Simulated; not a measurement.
MgO: geometry relaxation (part 2 of 2)

The same run, continued: MgO (2 atoms in the cell); DFT, LDA, plane waves, PAW, no spin polarisation; cutoff 420 eV, 10×10×10 k-mesh, Fermi–Dirac smearing of 0.02 eV. The structure was built on a prototype by a generator. The geometry comes from this level: PBE.

Geometry of the input (Å; fractional positions):
```
0.0000  2.1267  2.1267
2.1267  0.0000  2.1267
2.1267  2.1267  0.0000
Mg 0.0000  0.0000  0.0000
O  0.5000  0.5000  0.5000
```

Log, continued
```
SCF iter   1: F=—  HF=-2460.065872 eV  |F-HF|=—  |Δ(HF+E_count)|=         —  Δρ=3.37e-4  dr2=1.55e-5  ethr=1.01e-7  ⟨swp⟩=2.2  Hψ=3844  notcnv=0
preconditioner: auto → none  [insulator: Δε(μ)=5.036 eV  Ē_g=18.674 eV  σ=0.020 eV  W_gap=1.00  n_scr=8 (ndim 8)  ℏωp=24.8 eV  f_vac=0.000  D(μ)=0.00/eV (n_scr^D=0)  ε∞_Penn≈2.8]
SCF iter   2: F=—  HF=-2460.065868 eV  |F-HF|=—  |Δ(HF+E_count)|=   4.51e-6  Δρ=1.00e-4  dr2=1.49e-6  ethr=9.72e-8  ⟨swp⟩=2.4  Hψ=704  notcnv=0
iter 3 did not close the SCF: its close was put off for the readings that it lacked (scf_convergence_deferred on its scf_iter line)
SCF iter   3: F=-2460.065868 eV  HF=-2460.065868 eV  |F-HF|=4.15e-9  |Δ(HF+E_count)|=   3.51e-7  Δρ=1.86e-5  dr2=3.12e-8  ethr=9.29e-9  ⟨swp⟩=2.1  Hψ=687  notcnv=0
iter 4 did not close the SCF: its close was put off for the readings that it lacked (scf_convergence_deferred on its scf_iter line)
SCF iter   4: F=-2460.065868 eV  HF=-2460.065868 eV  |F-HF|=1.38e-10  |Δ(HF+E_count)|=   1.15e-9  Δρ=9.68e-7  dr2=1.27e-10  ethr=1.95e-10  ⟨swp⟩=1.4  Hψ=651  notcnv=0
iter 5 did not close the SCF: its close was put off for the readings that it lacked (scf_convergence_deferred on its scf_iter line)
SCF iter   5: F=-2460.065868 eV  HF=-2460.065868 eV  |F-HF|=1.36e-12  |Δ(HF+E_count)|=  4.27e-11  Δρ=2.74e-7  dr2=5.43e-12  ethr=1.00e-12  ⟨swp⟩=2.1  Hψ=917  notcnv=0
SCF iter   6: F=-2460.065868 eV  HF=-2460.065868 eV  |F-HF|=4.55e-13  |Δ(HF+E_count)|=  1.82e-12  Δρ=2.99e-8  dr2=5.45e-14  ethr=1.00e-12  ⟨swp⟩=1.0  Hψ=1316  notcnv=0
SCF 6 converged in 6 iterations: F = -2460.065868 eV  dr2 = 5.45e-14
relax step   6: F+E_penalty+E_count = -2460.06586757 eV  Δ(F+E_penalty+E_count) = -3.669e-4 eV  max|allowed force component| = 4.898e-30 eV/Å  Δτ_max = 0.0000 Å  P = -0.001 GPa  Ω = 17.988 Å³  energy of the carried Pulay correction = +2.806e-4 eV  (6 SCF iters, dr2 threshold 2.00e-7 eV, accepted)
iter 1 solved again at ethr=7.92e-8 eV; its pass at ethr=3.10e-3 eV (dr2=1.27e-5 eV) is discarded
SCF iter   1: F=—  HF=-2460.065500 eV  |F-HF|=—  |Δ(HF+E_count)|=         —  Δρ=4.13e-5  dr2=4.59e-8  ethr=7.92e-8  ⟨swp⟩=3.0  Hψ=4819  notcnv=0
preconditioner: auto → none  [insulator: Δε(μ)=5.034 eV  Ē_g=18.672 eV  σ=0.020 eV  W_gap=1.00  n_scr=8 (ndim 8)  ℏωp=24.8 eV  f_vac=0.000  D(μ)=0.00/eV (n_scr^D=0)  ε∞_Penn≈2.8]
SCF iter   2: F=—  HF=-2460.065501 eV  |F-HF|=—  |Δ(HF+E_count)|=   3.39e-7  Δρ=1.83e-5  dr2=7.13e-9  ethr=2.87e-10  ⟨swp⟩=2.0  Hψ=861  notcnv=0
SCF iter   3: F=—  HF=-2460.065501 eV  |F-HF|=—  |Δ(HF+E_count)|=   1.88e-9  Δρ=2.69e-6  dr2=1.55e-10  ethr=4.45e-11  ⟨swp⟩=2.1  Hψ=741  notcnv=0
iter 4 did not close the SCF: its close was put off for the readings that it lacked (scf_convergence_deferred on its scf_iter line)
SCF iter   4: F=-2460.065501 eV  HF=-2460.065501 eV  |F-HF|=4.55e-13  |Δ(HF+E_count)|=  9.37e-11  Δρ=1.28e-7  dr2=1.03e-12  ethr=1.00e-12  ⟨swp⟩=2.1  Hψ=826  notcnv=0
iter 5 did not close the SCF: its close was put off for the readings that it lacked (scf_convergence_deferred on its scf_iter line)
SCF iter   5: F=-2460.065501 eV  HF=-2460.065501 eV  |F-HF|=0.00e0  |Δ(HF+E_count)|=  4.55e-13  Δρ=3.61e-8  dr2=8.08e-14  ethr=1.00e-12  ⟨swp⟩=1.0  Hψ=564  notcnv=0
iter 6 did not close the SCF: its close was put off for the readings that it lacked (scf_convergence_deferred on its scf_iter line)
SCF iter   6: F=-2460.065501 eV  HF=-2460.065501 eV  |F-HF|=4.55e-13  |Δ(HF+E_count)|=  4.55e-13  Δρ=5.70e-9  dr2=2.24e-15  ethr=1.00e-12  ⟨swp⟩=1.0  Hψ=564  notcnv=0
iter 7 did not close the SCF: its close was put off for the readings that it lacked (scf_convergence_deferred on its scf_iter line)
SCF iter   7: F=-2460.065501 eV  HF=-2460.065501 eV  |F-HF|=0.00e0  |Δ(HF+E_count)|=    0.00e0  Δρ=6.32e-10  dr2=2.38e-17  ethr=1.00e-12  ⟨swp⟩=1.0  Hψ=564  notcnv=0
SCF iter   8: F=-2460.065501 eV  HF=-2460.065501 eV  |F-HF|=0.00e0  |Δ(HF+E_count)|=  4.55e-13  Δρ=5.74e-11  dr2=1.67e-19  ethr=1.00e-12  ⟨swp⟩=2.0  Hψ=1365  notcnv=0
SCF 7 converged in 8 iterations: F = -2460.065501 eV  dr2 = 1.67e-19
relax step   7: F+E_penalty+E_count = -2460.06550076 eV  Δ(F+E_penalty+E_count) = +3.668e-4 eV  max|allowed force component| = 7.001e-30 eV/Å  Δτ_max = 0.0000 Å  P = -0.018 GPa  Ω = 17.988 Å³  stress off target by 1.85e-2 GPa  SCF on the basis re-selected at this cell (its energy is not comparable with the rows above)  (8 SCF iters)
```

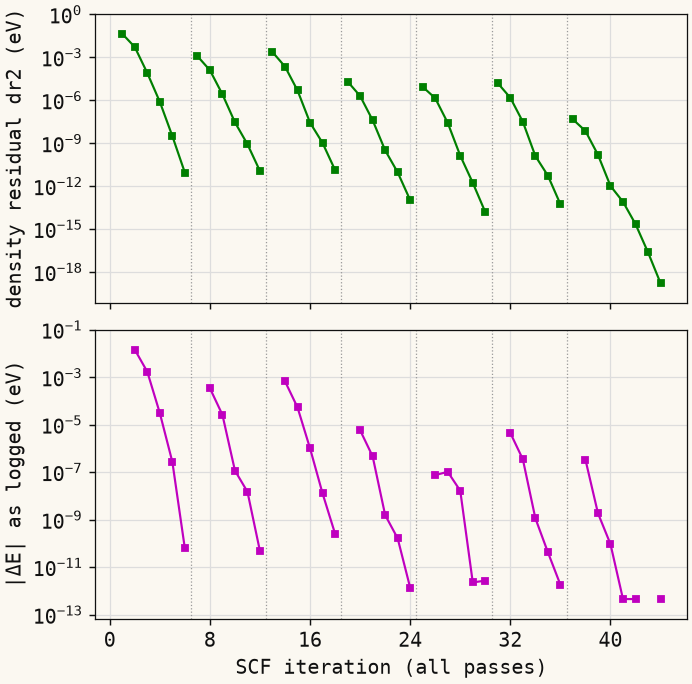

Convergence of the self-consistent field: density residual dr2 and size of the energy change against the SCF iteration. The dotted lines part the SCF passes of the relaxation: geometry steps, rejected trials and re-solves on a re-selected basis. The 7 passes take 6 to 8 iterations each, 44 in all.

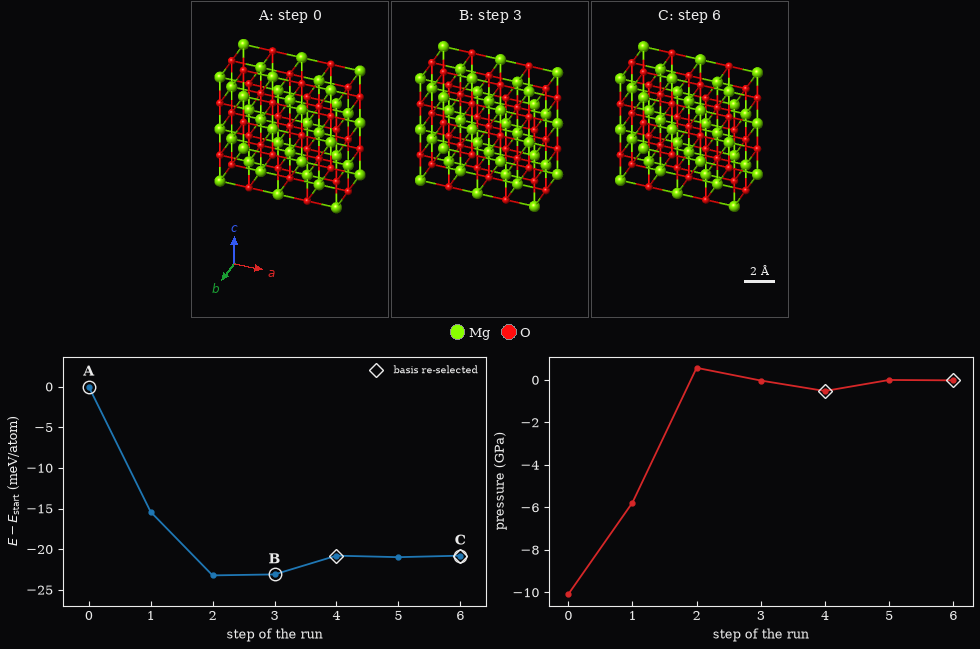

Frames of the relaxation (ball-and-stick view of the cell 4 times as large as that of the calculation, set on its symmetry axes, repeated 2 × 1 × 2, seen at an oblique angle) above the curves, on which the letters mark them (the first geometry is step 0 here and step 1 in the log).

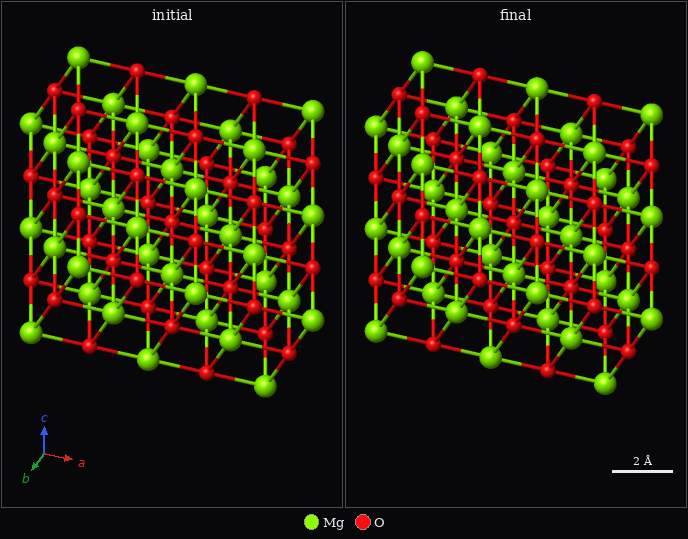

Before (left) and after (right) the relaxation, at one scale (ball-and-stick view of the cell 4 times as large as that of the calculation, set on its symmetry axes, repeated 2 × 1 × 2, seen at an oblique angle). The atoms keep their places relative to the cell (all moves are under 0.005 Å). The volume changes by −6.5 %, with a = b = c 4.253 → 4.159 Å (−2.2 %). Among the contacts that change: Mg1–O2 2.127 → 2.080 Å. The space group stays Fm-3m (No. 225). After 4 geometry steps the energy has fallen by 21.0 meV per atom. All forces vanish by symmetry, so only the cell relaxes. Pressure: −10.09 GPa at the start and −0.02 GPa at the end. The energy change given includes the shifts at the re-selections in mid-walk, which come without any move. A last SCF at the same geometry on a re-selected plane-wave basis shifts the energy by +0.2 meV per atom. (Atoms are counted from 1 in the order of the input.)

```
basis re-selected at this cell: Δ(F+E_penalty+E_count) = +3.668e-4 eV, ΔP = -0.017 GPa vs the last step (what re-selecting the basis moved, of the pressure what is left beyond the Pulay correction that the steps carried, after the strain that the cell walked since its last selection, with what the two solves' SCF thresholds leave and, on support functions, any second-order correction that the steps lacked; it is no measure of the basis error at this ecutwfc). This SCF's stress stands 1.85e-2 GPa from its target on what of the cell is left free (relax.cell.stress_tol is 5.00e-2 GPa) and its largest allowed force component is 7.00e-30 eV/Å (relax.f_tol is 5.00e-3 eV/Å): within both
SCF converged after 8 iterations
Free energy (F): -2460.065501 eV
Harris-Foulkes:  -2460.065501 eV  (|F-HF|=0.00e0)
Internal energy: -2460.065501 eV  (E = F + TS)
E sigma→0 (E₀):  -2460.065501 eV
Fermi energy:    10.769460 eV
--- Per-component energies (eV) ---
  E_band       = -287.664751
  E_kinetic    = 255.766064
  E_local      = -1577.332797  (includes V_loc(G=0)·N_el)
  E_nonlocal   = 145.613374
  E_hartree    = 543.394178
  E_xc         = -104.028288
  E_vxc        = -134.275053  (∫ρ·V_xc dr)
  E_paw        = -417.986475  (= ΣΔE_a)
  E_vpaw       = -64.227340  (= ΣTr[D̂ρ^β])
  E_aug_tail   = 0.002646  (compensation charges beyond the density's cutoff)
  E_ewald      = -1305.741603
  E_core_change = 0.247401  (= ΣΔE_core)
  E_smearing   = -0.000000  (= −TS)
  E_closure    = 0.000000  (closes the sum)
  Σ components = -2460.065501   (vs F -2460.065501, Δ=0.00e0)
--- Forces (eV/Å), atoms counted from 1 ---
  atom   1  Mg    -0.00000000     0.00000000     0.00000000
  atom   2  O      0.00000000    -0.00000000    -0.00000000
  max |Σ_I F_I| component: 1.33e-29 eV/Å
--- Stress (GPa, compression-positive) ---
       -0.018483      -0.000000      -0.000000
       -0.000000      -0.018483      -0.000000
       -0.000000      -0.000000      -0.018483
  P = ⅓ Tr σ = -0.0185 GPa (-0.185 kbar)
--- Relaxed structure (5 steps of the walk, 5 accepted, 2 SCFs on fresh bases) ---
  F+E_penalty+E_count = -2460.06550076 eV   max|allowed force component| = 7.001e-30 eV/Å   (the final SCF, on the basis selected at the relaxed cell)
  cell:  # Å, volume = 17.9880 Å³
    - [-4.713219130428421e-34, 2.0796199008793206, 2.0796199008793206]
    - [2.0796199008793206, 1.1146126321959105e-34, 2.0796199008793206]
    - [2.0796199008793206, 2.0796199008793206, 4.7769112808396224e-35]
  atoms:
    - { symbol: Mg, position: [-1.414989616773031e-36, 9.433264111804832e-37, 6.603284878315506e-36] }
    - { symbol: O, position: [0.5, 0.5, 0.5] }
```

Trajectory as extended XYZ (Å, eV, eV/Å), 7 frames, from step=1 to step=7
```
2
Lattice="0.0000 2.1267 2.1267 2.1267 0.0000 2.1267 2.1267 2.1267 0.0000" Properties=species:S:1:pos:R:3:forces:R:3 step=1 energy=-2460.02391 pressure_GPa=-10.09
Mg    0.0000    0.0000    0.0000    0.0000   0.0000   0.0000
O     2.1267    2.1267    2.1267    0.0000   0.0000   0.0000
2
Lattice="0.0000 2.1059 2.1059 2.1059 0.0000 2.1059 2.1059 2.1059 0.0000" Properties=species:S:1:pos:R:3:forces:R:3 step=2 energy=-2460.05473 pressure_GPa=-5.77
Mg    0.0000    0.0000    0.0000    0.0000   0.0000   0.0000
O     2.1059    2.1059    2.1059    0.0000   0.0000   0.0000
2
Lattice="0.0000 2.0793 2.0793 2.0793 0.0000 2.0793 2.0793 2.0793 0.0000" Properties=species:S:1:pos:R:3:forces:R:3 step=3 energy=-2460.07035 pressure_GPa=0.57
Mg    0.0000    0.0000    0.0000    0.0000   0.0000   0.0000
O     2.0793    2.0793    2.0793    0.0000   0.0000   0.0000
2
Lattice="0.0000 2.0817 2.0817 2.0817 0.0000 2.0817 2.0817 2.0817 0.0000" Properties=species:S:1:pos:R:3:forces:R:3 step=4 energy=-2460.07012 pressure_GPa=-0.03
Mg    0.0000    0.0000    0.0000    0.0000   0.0000   0.0000
O     2.0817    2.0817    2.0817    0.0000   0.0000   0.0000
2
Lattice="0.0000 2.0817 2.0817 2.0817 0.0000 2.0817 2.0817 2.0817 0.0000" Properties=species:S:1:pos:R:3:forces:R:3 step=5 energy=-2460.06550 pressure_GPa=-0.52
Mg    0.0000    0.0000    0.0000    0.0000   0.0000   0.0000
O     2.0817    2.0817    2.0817    0.0000   0.0000   0.0000
2
Lattice="0.0000 2.0796 2.0796 2.0796 0.0000 2.0796 2.0796 2.0796 0.0000" Properties=species:S:1:pos:R:3:forces:R:3 step=6 energy=-2460.06587 pressure_GPa=-0.00
Mg    0.0000    0.0000    0.0000    0.0000   0.0000   0.0000
O     2.0796    2.0796    2.0796    0.0000   0.0000   0.0000
2
Lattice="0.0000 2.0796 2.0796 2.0796 0.0000 2.0796 2.0796 2.0796 0.0000" Properties=species:S:1:pos:R:3:forces:R:3 step=7 energy=-2460.06550 pressure_GPa=-0.02
Mg    0.0000    0.0000    0.0000    0.0000   0.0000   0.0000
O     2.0796    2.0796    2.0796    0.0000   0.0000   0.0000
```

Timing: the LDA relaxation behind this (2 atoms in its input) took 1.7 s on 4 threads of Arm Neoverse V2, with a peak memory of 0.27 GiB. Launch command: `dft run input.yaml --threads 4 --pin off --max-ram 7372MiB --backend cpu --events-out ev --progress --plain --runs-dir out`. The host was shared, and the program was a development build.
